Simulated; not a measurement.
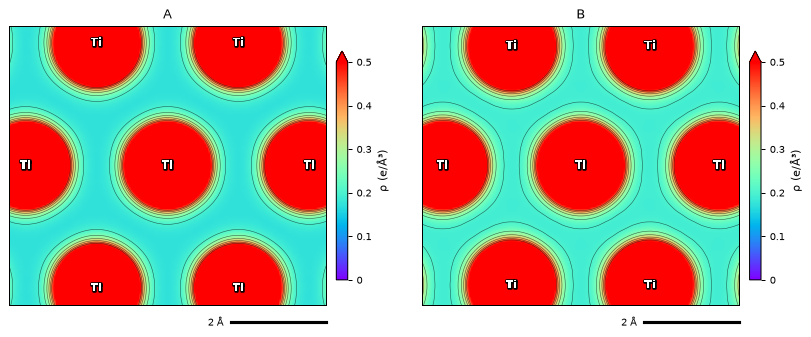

Ti. The valence pseudo-density of two cells that differ in size, on the (111) plane of each (indices in the axes of the calculation cell), at one length scale and on one colour scale; one has 17.4 and the other 18.8 Å³ an atom.

Theory: DFT, PBE, plane waves (420 eV) with PAW, scalar-relativistic.

Core electrons are frozen (PAW), and the valence fields are smoothed inside the atomic spheres.

### Which is the denser cell? Describe the effect of the change.

Panel B is the smaller cell, by 7 % in volume. From the larger cell to the smaller, the shortest Ti–Ti contact goes from 2.98 to 2.91 Å, and the density at its midpoint from 0.17 to 0.19 e/Å³; the pressure goes from −7 to 0.1 GPa.

Two timed runs behind this (PBE equation of state) took 2.3 s of wall time each, on 2 threads of Arm Neoverse V2. The hosts were shared, and the program was a development build.
